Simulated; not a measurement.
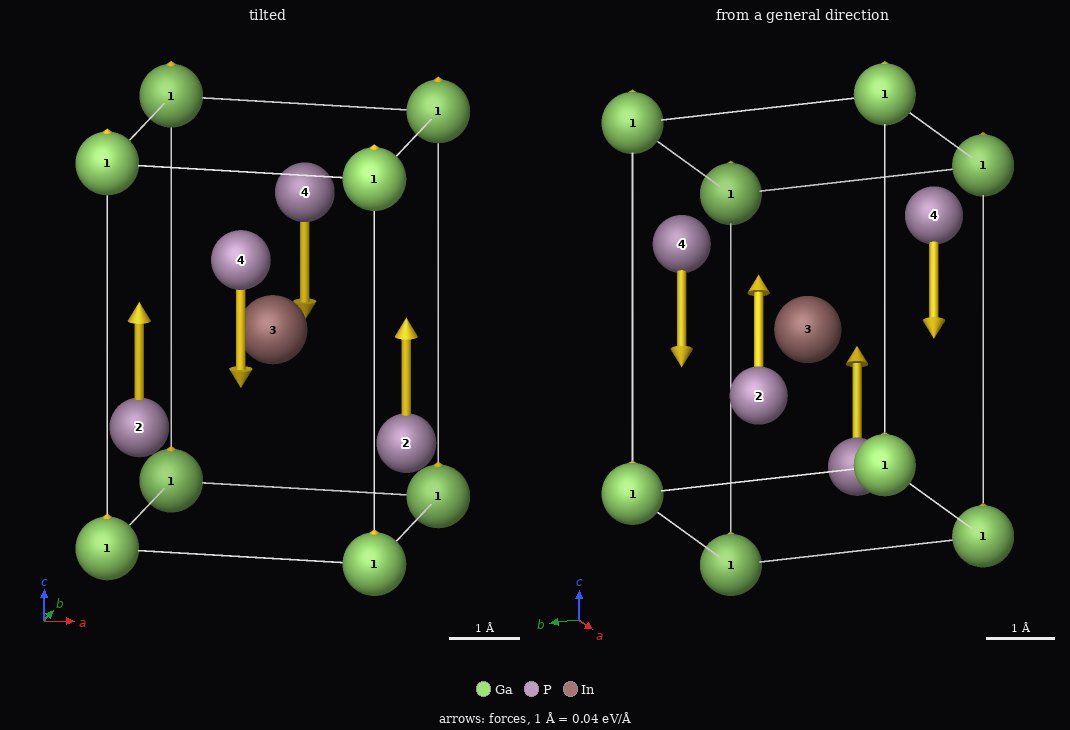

A spheres-only rendering, viewed slightly off an axis and from a general direction. Atoms at the boundary of the simulation cell (the box) are drawn once for each face, edge or corner they touch. The arrows are the computed forces on the atoms.

System: InGaP₂. The numbers come from an electronic-structure code, DFT, HSE06, plane waves, PAW, using a kinetic-energy cutoff of 420 eV, k-points on a 4×4×4 grid, no spin polarisation.

Is this an equilibrium geometry?

No. The atoms still feel forces of up to about 0.06 eV/Å, above a usual threshold of 0.01 to 0.03 eV/Å.

The structure was taken from a structure type filled with these elements by a generator (whether the compound takes this form wasn't checked). The cell was then strained or its atoms displaced on purpose. The program was used for an electronic-structure calculation on it.

The HSE06 single point behind this (4 atoms in its input) took 1.7 min of wall time on 4 threads (processor not recorded). The command was `dft run input.yaml --threads 4 --pin off --max-ram 3686MiB --backend cpu --events-out ev --progress --plain --runs-dir out`. The program was a development build.
